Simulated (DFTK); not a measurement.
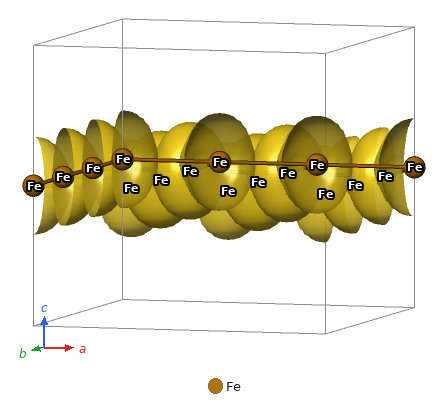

The picture shows: Fe. Isosurfaces of the magnetisation density (up minus down) at +0.1 (yellow) and −0.1 e/Å³ (cyan), seen at an oblique angle. Sticks mark near contacts.

Spin-polarised.

The calculation used DFTK, Kohn-Sham DFT of a periodic cell, PBE, dojo.nc.sr.PBE.v0_4_1.standard.upf.

Core electrons are replaced by pseudopotentials, and the valence fields are smoothed inside the atomic spheres.

> Which atoms carry the moments, and with what signs?

The largest spin moments sit on Fe: +2.8 μB in one cell of 1 atoms: a single local moment. The cell of the calculation (1 atoms) carries 2.8 μB of net spin moment.

Run time: a run of the PBE single point behind this took 25 min of wall time on one thread of AMD EPYC (Zen 3). Command: `julia --threads=1 run.jl`. The host was shared with other jobs.
